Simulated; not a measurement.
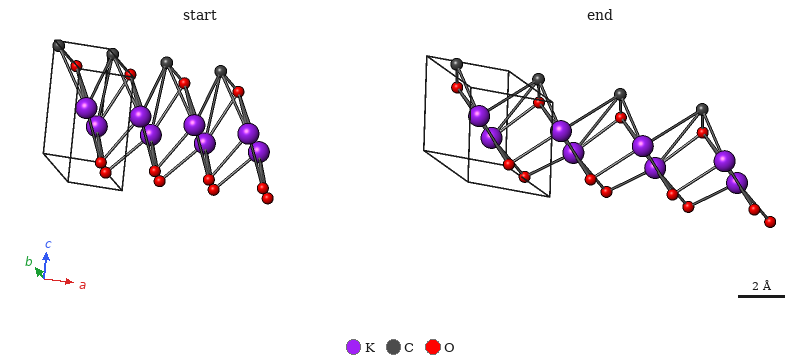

The structure of crystalline K$_{2}$CO$_{3}$ (built on the Li2TiO3-71 type type) before (left) and after (right) a relaxation, at one scale.

The picture is a ball-and-stick view of the cell of the calculation, reduced to other axes, repeated 4 × 1 × 1 with one cell outlined, seen slightly off an axis. Lengths and directions refer to the drawn axes.

Case: shaken.

Method: DFT, PBEsol, plane waves, PAW. (plane-wave cutoff 420 eV; k-point mesh 8 × 8 × 8; occupations fermi dirac; smearing width 0.05 eV; no spin polarisation; cell and atoms relaxed; force threshold 0.01 eV/Å; at most 120 steps)

Question: What changed between the two?

Answer: The atom that moves furthest relative to the cell is the C atom (1.10 Å roughly along [2 −1 0]). By element the largest moves are C 1.10 Å, O 0.92 Å, K 0.45 Å. Cell: a 2.484 → 3.708 Å (+49.3 %), b 5.181 → 5.588 Å (+7.8 %), c 6.251 → 5.552 Å (−11.2 %), α 112.9° → 114.7°, β 100.7° → 101.9°, γ 90.6° → 104.8°. Volume +30.2 %. Near-neighbour distances that change, for instance: C–O 1.687 → 3.615 Å, C–K 3.604 → 5.348 Å, C–O 1.887 → 3.615 Å, K–K 2.484 → 3.708 Å. New near contacts form: C–O (2.45 → 1.30 Å). Among the angles between lasting bonds that change: K–O–K 133.6° → 72.5°, O–K–O 69.8° → 115.6°, O–K–O 131.6° → 86.6°. The space group (tolerance 0.01 Å) goes from P1 (No. 1) to Cm (No. 8). Over 29 accepted moves (38 points after the start) the energy falls by 11.580 eV per cell of the calculation. Largest force component: 5.2 eV/Å at the start, 0.0013 eV/Å at the end. Pressure: 4.08 GPa at the start and 0.00 GPa at the end. The line search rejected the trial steps at points 24, 26, 34, 35 of the run, counted from 0. The SCF was repeated 5 times at an unchanged geometry on a basis and grid sized afresh for the cell, which shifted the energy by 0.446 eV per cell of the calculation at most. The run took 20 min on 2 threads of Arm Neoverse V1, with other jobs on the host, peak memory 0.76 GiB.
